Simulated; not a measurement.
Consider InGaAs₂.

```cif
data_structure
_symmetry_space_group_name_H-M 'P 1'
_symmetry_Int_Tables_number 1
_cell_length_a 8.5035
_cell_length_b 8.5036
_cell_length_c 20.4265
_cell_angle_alpha 89.999
_cell_angle_beta 90.002
_cell_angle_gamma 120.001
_cell_volume 1279.13
loop_
_atom_site_label
_atom_site_type_symbol
_atom_site_fract_x
_atom_site_fract_y
_atom_site_fract_z
_atom_site_occupancy
Ga1 Ga 0.16613 0.83390 0.83188 1
Ga2 Ga 0.49946 0.50056 0.49855 1
Ga3 Ga 0.83279 0.16723 0.16521 1
Ga4 Ga 0.00003 0.00001 0.99795 1
Ga5 Ga 0.33336 0.66667 0.66462 1
Ga6 Ga 0.66669 0.33334 0.33129 1
Ga7 Ga 0.66782 0.83390 0.83186 1
Ga8 Ga 0.00115 0.50057 0.49853 1
Ga9 Ga 0.33448 0.16724 0.16519 1
Ga10 Ga 0.16611 0.33222 0.83187 1
Ga11 Ga 0.49944 0.99889 0.49854 1
Ga12 Ga 0.83278 0.66556 0.16520 1
As1 As 0.32099 0.16049 0.79454 1
As2 As 0.65432 0.82716 0.46121 1
As3 As 0.98766 0.49383 0.12787 1
As4 As 0.16036 0.32077 0.95440 1
As5 As 0.49370 0.98743 0.62107 1
As6 As 0.82703 0.65410 0.28773 1
As7 As 0.66670 0.33331 0.95856 1
As8 As 0.00003 0.99998 0.62523 1
As9 As 0.33337 0.66665 0.29189 1
As10 As 0.16041 0.83963 0.95442 1
As11 As 0.49374 0.50630 0.62109 1
As12 As 0.82708 0.17296 0.28775 1
As13 As 0.17287 0.82713 0.46116 1
As14 As 0.83953 0.16047 0.79449 1
As15 As 0.50620 0.49380 0.12783 1
As16 As 0.33335 0.66669 0.79051 1
As17 As 0.66668 0.33336 0.45718 1
As18 As 0.00001 0.00003 0.12384 1
As19 As 0.83952 0.67900 0.79453 1
As20 As 0.17285 0.34567 0.46119 1
As21 As 0.50618 0.01233 0.12786 1
As22 As 0.67926 0.83961 0.95440 1
As23 As 0.01260 0.50628 0.62106 1
As24 As 0.34593 0.17294 0.28773 1
In1 In 0.49905 0.99800 0.99887 1
In2 In 0.83238 0.66467 0.66554 1
In3 In 0.16572 0.33134 0.33220 1
In4 In 0.00201 0.50102 0.99888 1
In5 In 0.33534 0.16768 0.66555 1
In6 In 0.66867 0.83435 0.33222 1
In7 In 0.66671 0.33329 0.83179 1
In8 In 0.00004 0.99996 0.49846 1
In9 In 0.33338 0.66662 0.16513 1
In10 In 0.49902 0.50097 0.99883 1
In11 In 0.16569 0.83430 0.33216 1
In12 In 0.83236 0.16763 0.66550 1
```

Space group R3m; a generated structure, not necessarily the stable one.

Theory: DFT PBE, scalar-relativistic, plane waves, PAW.

### Predict the valence pseudo-density and electron localisation function between the atoms.

Ga–As (2.50 Å): ρ is about 0.45 e/Å³ halfway; the ELF peaks at about 0.80 between the atoms (a shared electron pair).
In–As (2.59 Å): ρ is about 0.44 e/Å³ halfway; the ELF peaks at about 0.75 between the atoms.
Ga–As (2.57 Å): ρ at the midpoint is about 0.41 e/Å³; the ELF peaks at about 0.80 between the atoms: a covalent bond.
In–As (2.64 Å): ρ is about 0.41 e/Å³ halfway; the ELF peaks at about 0.75 between the atoms; a shared electron pair.

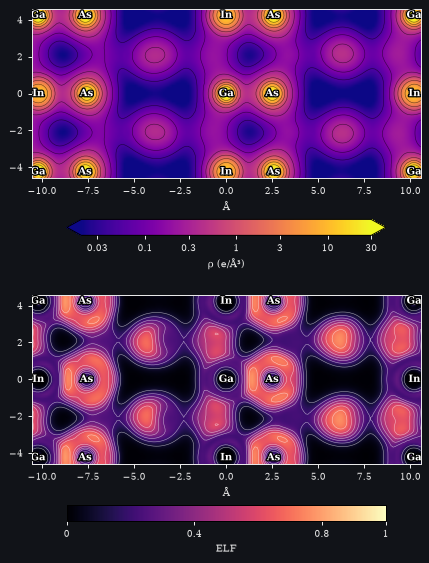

Computed valence pseudo-density and electron localisation function on the (11̄0) plane of the conventional cell, in this order. 

The density is the valence pseudo-density of a PAW calculation; it isn't the true density close to the nuclei.

Cost: the PBE single point behind this (16 atoms in its input) needed 2.9 min of wall time on 4 threads of Arm Neoverse V2, with a peak memory of 2.8 GiB. Launch command: `dft run input.yaml --threads 4 --pin off --max-ram 9216MiB --backend cpu --events-out ev --progress --plain --runs-dir out`. The host was shared, and the program was a development build.
